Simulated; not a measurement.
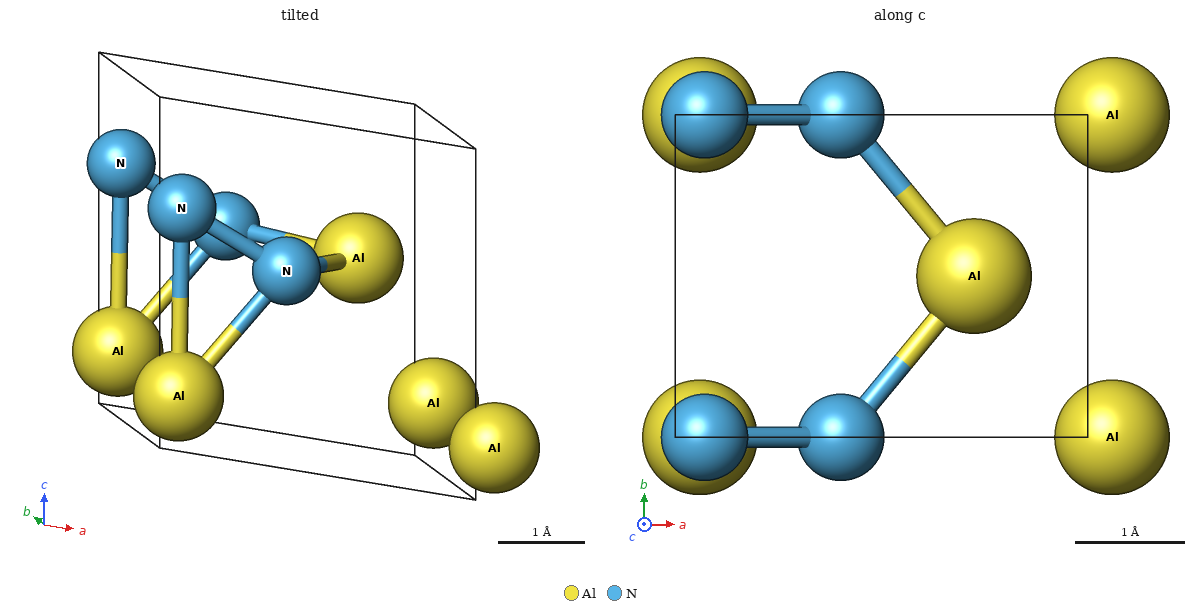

A ball-and-stick rendering, viewed slightly off an axis and along the c axis. Atoms at the boundary of the conventional unit cell (the box) are drawn once for each face, edge or corner they touch. Cell: a = 3.89 Å, b = 2.98 Å, c = 4.18 Å, α = 90.00°, β = 101.67°, γ = 90.00°.

The structure was taken from a structure type filled with these elements by a generator (whether the compound takes this form wasn't checked). Earlier steps of the study may have refined or changed the cell and positions. The program was used for an electronic-structure calculation on it.

Describe the arrangement of the atoms.

Answer. The structure is one of AlN. Space group: Pm (No. 6). Lattice: primitive monoclinic. Content of the cell: 2 Al, 2 N (Z = 2). Al takes two kinds of site: 1a with three N at about 1.9 to 2.2 Å; 1b with four N in a distorted square planar arrangement at about 1.9 to 2.0 Å. N takes two kinds of site: 1a with four Al and one N (about 1.9 to 2.2 Å to Al, 1.5 Å to N); 1a with three Al and one N (about 1.9 Å to Al, 1.5 Å to N). The bonds build a three-dimensional framework.

Level of theory and settings: DFT PBE, scalar-relativistic, plane waves, PAW, a cutoff energy of 420 eV, k-points about 0.14 Å⁻¹ apart, Gaussian smearing of 0.1 eV, no spin polarisation.

What is the band gap, if any?

Answer. No gap: in this calculation bands cross the Fermi level.

Give the Bader charge of each element.

Answer. Al +1.14 to +2.21 e; N -1.72 to -1.62 e.

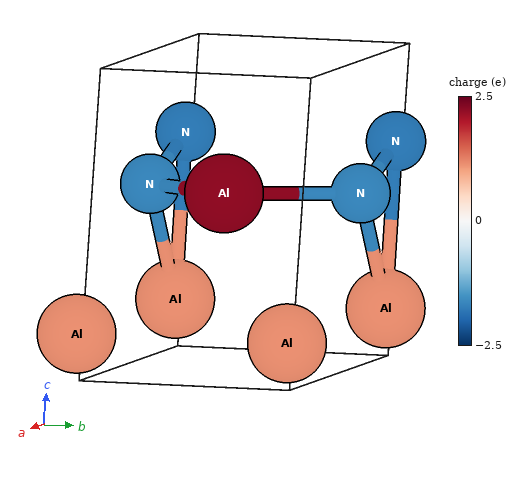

The atoms coloured by those charges. The run's cell of 4 atoms is drawn, so axes and origin can differ from the first picture.

Is the structure in equilibrium?

Answer. Yes. All forces vanish to within 0.01 eV/Å. The pressure is 0.0 GPa, close to zero.

Time and hardware: the PBE single point behind this (4 atoms in its input) took 3.5 min (wall time) on one thread of Arm Neoverse V1, with a peak memory of 0.88 GiB. Command: `dft run input.yaml --threads 1 --pin off --max-ram 2560MiB --backend cpu --events-out ev --progress --plain --runs-dir out`. The host was shared, and the program was a development build.
